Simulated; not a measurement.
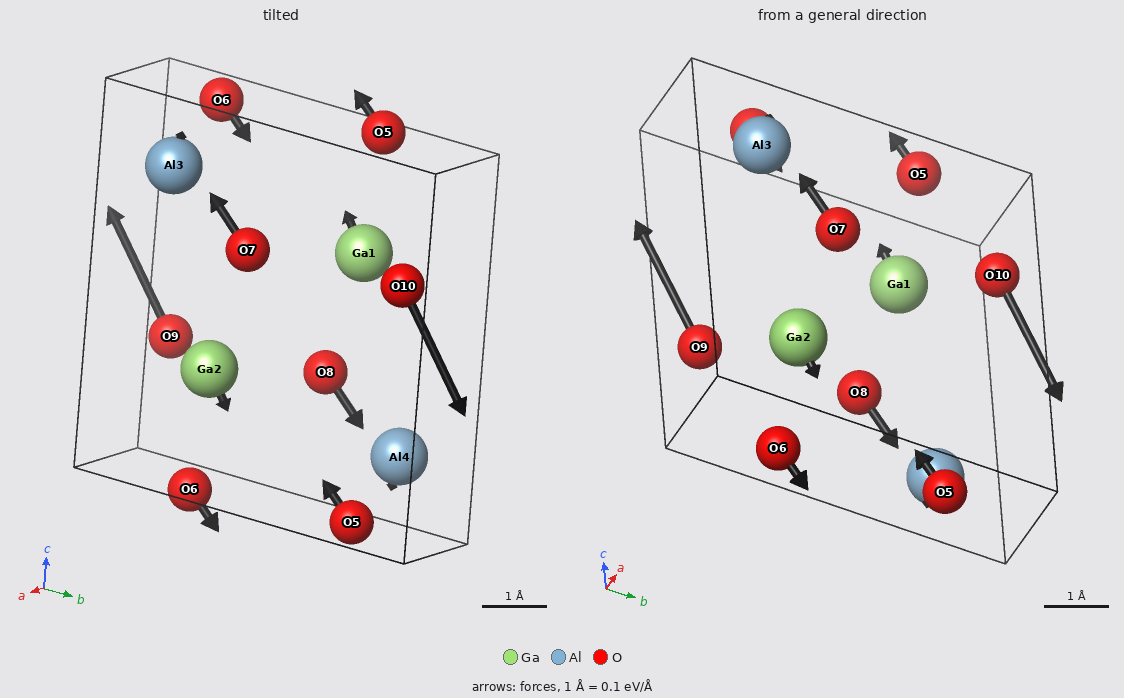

The figure gives a spheres-only picture of the atoms, viewed slightly off an axis and from a general direction. The lines enclose the cell (the run's own, in a reduced setting); boundary atoms appear with their images. The arrows are the computed forces on the atoms.

System: AlGaO₃. All computed values are from DFT, PBE, plane waves, PAW. Settings: 420 eV cutoff, k-points about 0.27 Å⁻¹ apart, Fermi-Dirac smearing of 0.02 eV, no spin polarisation.

Is this an equilibrium geometry?

Answer. No. The atoms still feel forces of up to about 0.2 eV/Å, above a usual threshold of 0.01 to 0.03 eV/Å.

Find the atom with the largest force.

Answer. O9 and O10, about 0.2 eV/Å.

Origin of the cell: a structure type filled with these elements by a generator (whether the compound takes this form wasn't checked). Earlier steps of the study may have refined or changed the cell and positions. It went into a calculation with the program.

The PBE band structure behind this (10 atoms in its input) took 13 s on 2 threads of AMD EPYC 7R13 (Zen 3), with a peak memory of 0.72 GiB. Command: `dft run input.yaml --threads 2 --pin off --max-ram 29491MiB --backend cpu --events-out ev --progress --plain --runs-dir out`. The host was shared, and the program was a development build.
